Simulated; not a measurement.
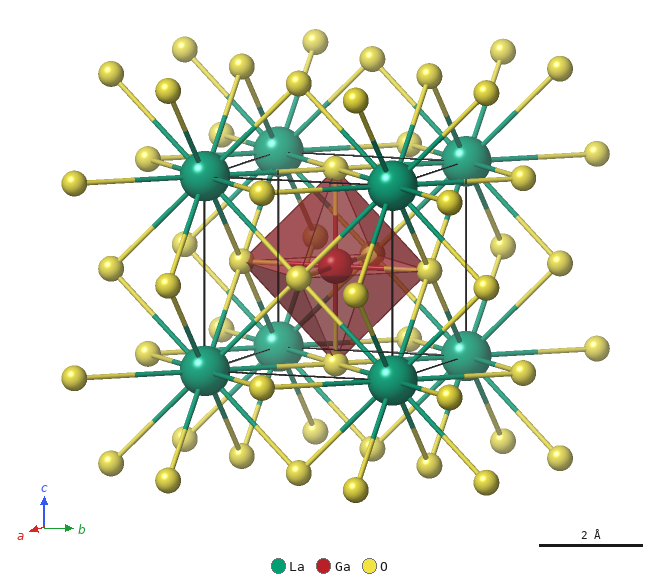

Polyhedral drawing of the structure, looking slightly off an axis. The unit cell is outlined; an atom on or near a face, edge or corner is repeated at each equivalent position. Some atoms of the next cells are drawn as well.

LaGaO₃, a = 3.936 Å, b = 3.936 Å, c = 3.836 Å, α = 90.00°, β = 90.00°, γ = 90.00°. Strictly the space group is P4/mmm (No. 123, within 0.01 Å). It is a distorted form of a primitive cubic structure, space group Pm-3m (No. 221) within 0.25 Å: cubic perovskite. Origin of the cell: a structure type filled with these elements by a generator (whether the compound takes this form wasn't checked). The cell was then strained or its atoms displaced on purpose. The program was used for an electronic-structure calculation on it.

This one geometry was computed with an electronic-structure code (DFT, plane waves, PAW) at three levels of theory: r2SCAN, HSE06 and PBE. It was relaxed with r2SCAN and then strained.

**Which level gives the highest pressure at this volume, and what does that say about its equilibrium volume?**

Highest: PBE (1.7 GPa), which points to the largest equilibrium volume. Lowest, with the smallest volume: HSE06 (-4.5 GPa). Levels within 0.5 GPa of each other can't be told apart.

**How does the band gap change with the level of theory?**

PBE: a gap of 3.17 eV, indirect; r2SCAN: a gap of 3.63 eV, indirect; HSE06: a gap of 4.46 eV, indirect.

**Collect the results in a table.**

| level | cutoff (eV) | k-mesh of the run's cell | gap (eV) | pressure (GPa) |
| --- | --- | --- | --- | --- |
| r2SCAN | 500 | 6×6×6 | 3.63 | -3.5 |
| HSE06 | 420 | 4×4×4 | 4.46 | -4.5 |
| PBE | 420 | 6×6×6 | 3.17 | 1.7 |

Gaps are taken on the k-mesh or band path of each run.

Wall times with 5 atoms in the input: PBE single point, 7.4 s; r2SCAN single point, 16 s; HSE06 single point, 3.5 min. They ran on 2 threads (processor not recorded). Launch command: `dft run input.yaml --threads 2 --pin off --max-ram 2211MiB --backend cpu --events-out ev --progress --plain --runs-dir out`. The times give a sense of scale, and aren't a controlled comparison. The program was a development build.
